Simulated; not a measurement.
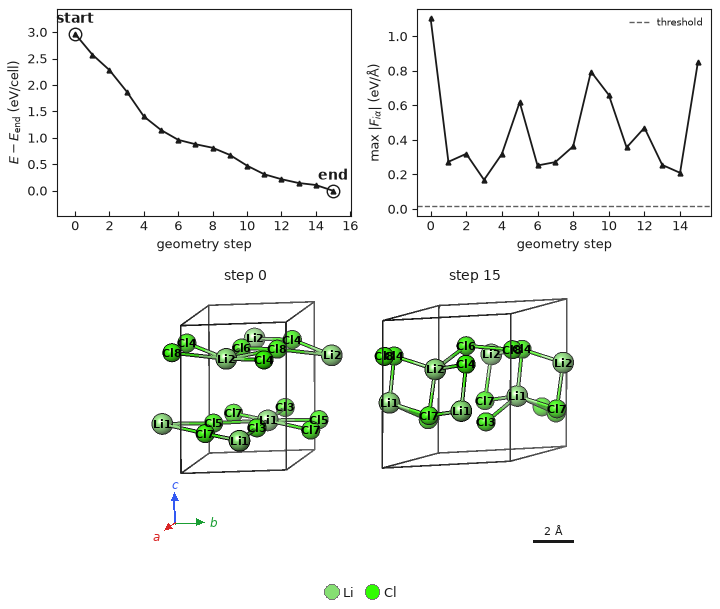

First and last geometry of a relaxation of a crystal of LiCl3 (built on the Ni3Sn (D0_19)_194 type) (coarse preliminary run), with the history of the run. A ball-and-stick model of the cell of the calculation, seen slightly off an axis.

These are results of an electronic-structure code, DFT PBE, scalar-relativistic, plane waves, PAW, not measurements. (plane-wave cutoff 420 eV; k-point mesh 6 × 6 × 4; occupations gaussian; smearing width 0.1 eV; no spin polarisation; cell and atoms relaxed; force threshold 0.015 eV/Å; at most 120 steps)

### What do the curves and the structures tell?

The run was cut off at its time limit before the relaxation converged, so the last structure is only a point on the way. After 15 geometry steps the energy has fallen by 2.967 eV per cell of the calculation. Largest force component: 1.1 eV/Å at the start, 0.85 eV/Å at the end. The pressure goes from 0.55 to −0.20 GPa. The largest move relative to the cell is that of Cl3, 1.43 Å roughly along −a. Largest moves by element: Cl 1.43 Å, Li 1.29 Å. Cell: a 5.691 → 6.362 Å (+11.8 %), b 5.638 → 7.113 Å (+26.2 %), c 7.678 → 7.770 Å (+1.2 %), α 91.8° → 92.9°, β 89.4° → 83.7°, γ 122.4° → 140.4°. Volume +7.1 %. Some distances before and after: Li1–Cl4 4.308 → 2.391 Å, Li1–Cl5 2.966 → 4.732 Å, Li2–Cl7 4.016 → 2.372 Å, Li1–Cl3 2.764 → 4.328 Å. New near contacts form: Cl3–Cl5 (2.63 → 2.01 Å), Cl6–Cl8 (2.96 → 2.20 Å), Li1–Cl4 (4.31 → 2.39 Å), Li2–Cl7 (4.02 → 2.37 Å). Near contacts open: Li1–Cl3 (2.76 → 4.33 Å). Among the angles between lasting bonds that change: Cl4–Li2–Cl6 68.4° → 97.0°. The space group stays P1 (No. 1). Cost: 17 min on 1 thread of Arm Neoverse V1 (shared host), peak memory 0.65 GiB.

```csv
step,"E − E(0), meV/atom","largest force component, eV/Å","pressure, GPa","volume, Å³/atom"
0,0.00,1.1052,0.55,25.989
1,-48.85,0.2734,0.27,25.760
2,-85.73,0.3197,0.08,25.750
3,-136.29,0.1689,-0.06,25.732
4,-195.22,0.3186,0.36,25.536
5,-227.38,0.6187,1.81,25.386
6,-250.60,0.2521,1.01,26.267
7,-260.86,0.2717,0.15,27.310
8,-269.27,0.3629,-0.34,27.828
9,-286.19,0.7955,-0.40,28.028
10,-311.53,0.6607,-0.15,28.158
11,-331.91,0.3565,0.44,28.242
12,-343.57,0.4706,0.31,28.436
13,-352.59,0.2553,0.29,27.954
14,-357.27,0.2096,-0.03,27.672
15,-370.83,0.8499,-0.20,27.839
```
